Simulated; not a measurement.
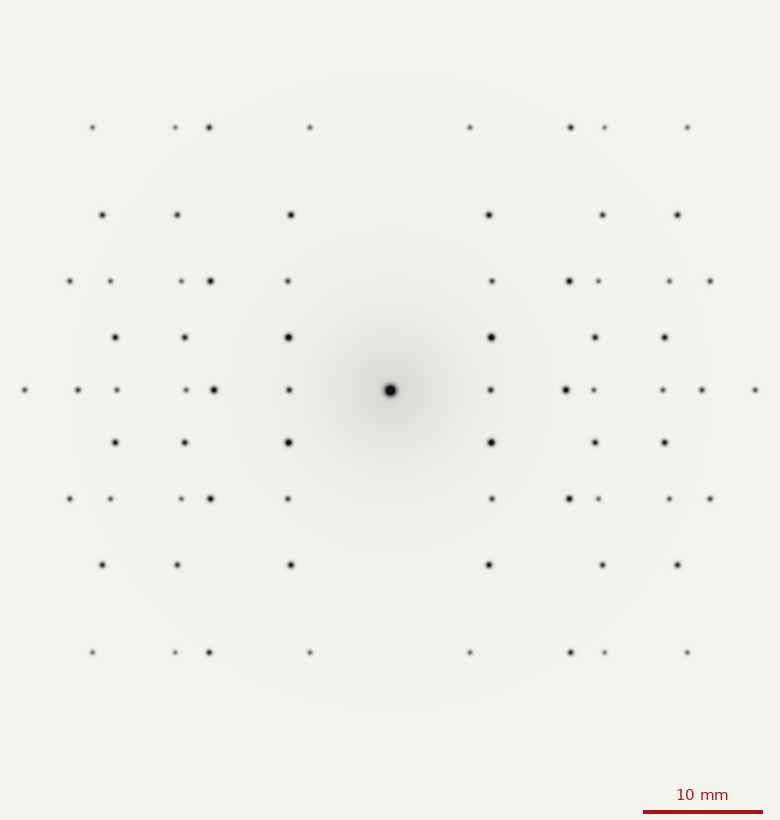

Simulated X-ray rotation photograph: Mo Kα radiation (λ = 0.7107 Å), cylindrical film of radius 28.65 mm unrolled, rotation axis vertical and normal to the beam, kinematic intensities without Lorentz or polarisation factors, the film spanning ±63° about the beam; spots down to d = 0.69 Å.

### Measure the layer lines and find the identity period along the axis.

The first layer line lies 4.4 mm from the equator, so tan ν = 0.155, sin ν = 0.153 and the period is λ/sin ν = 4.65 Å. Further lines follow at 9.2, 14.8, 22.2 mm.

The crystal is Pd, space group P6_3/mmc (No. 194), a = 2.77 Å, c = 4.65 Å (hexagonal axes). Structure: the end point of a relaxation at fixed volume with the program, DFT PBE, spin-orbit coupling, plane waves, PAW; the starting structure was generated, so it need not be a known form of this composition.

### About which axis was it rotated?

About [001], whose length in the conventional cell is 4.646 Å. The period alone comes close to that of [210] as well.

Timing: the PBE fixed-volume relaxation with spin-orbit coupling behind this (2 atoms in its input) took 39 s on 4 threads (processor not recorded). The program was a development build.
